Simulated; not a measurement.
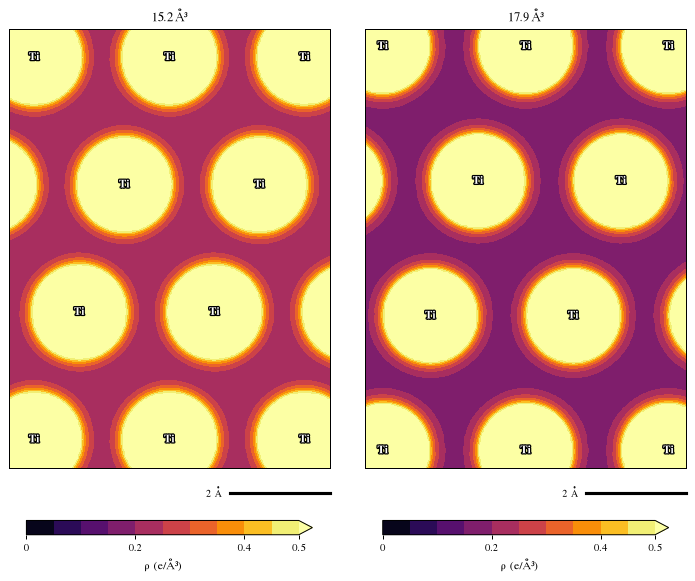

Ti. The valence electron density of cells scaled evenly to different volumes (given per atom above each panel), on the (011̄) plane of each (indices in the axes of the cell below), at one length scale and on one colour scale.

A generated structure, not necessarily the stable one; the program warned that a starting moment wasn't kept; spin-polarised, but the moments vanished.

Theory: DFT, PBE, plane waves (420 eV) with PAW, scalar-relativistic.

In a PAW calculation such maps are meaningful between the atoms, not at the nuclei.

The largest cell:

```cif
data_structure
_symmetry_space_group_name_H-M 'P 1'
_symmetry_Int_Tables_number 1
_cell_length_a 2.8569
_cell_length_b 2.8569
_cell_length_c 2.8569
_cell_angle_alpha 109.471
_cell_angle_beta 109.471
_cell_angle_gamma 109.471
_cell_volume 17.95
loop_
_atom_site_label
_atom_site_type_symbol
_atom_site_fract_x
_atom_site_fract_y
_atom_site_fract_z
_atom_site_occupancy
Ti1 Ti 0.00000 0.00000 0.00000 1
```

| volume (Å³/atom) | Ti–Ti contact in the plane (Å) | ρ at its midpoint (e/Å³) | pressure (GPa) | 
| --- | --- | --- | --- |
| 15.19 | 2.702 | 0.222 | 16.8 | 
| 17.26 | 2.820 | ? | ? | 
| 17.95 | 2.857 | 0.180 | −3.9 | 

Question: What values belong in the row with question marks?

Answer: Over the known rows ln ρ falls by 1.35 per Å of Ti–Ti distance (the line through the two), which gives 0.189 e/Å³ at 2.820 Å; the calculation gives 0.188 e/Å³. For the pressure, a straight line in volume between the neighbouring rows gives 1.3 GPa; the calculation gives 0.0, lower because pressure rises ever faster on compression.

Timing: 3 timed runs behind this (PBE equation of state) took 7 to 7.9 s of wall time each, on 2 threads of AMD EPYC 7571. Launch command: `dft run input.yaml --threads 2 --pin off --max-ram 6144MiB --backend cpu --events-out ev --progress --plain --runs-dir out`. The hosts were shared, so the times are rough. The program was a development build.
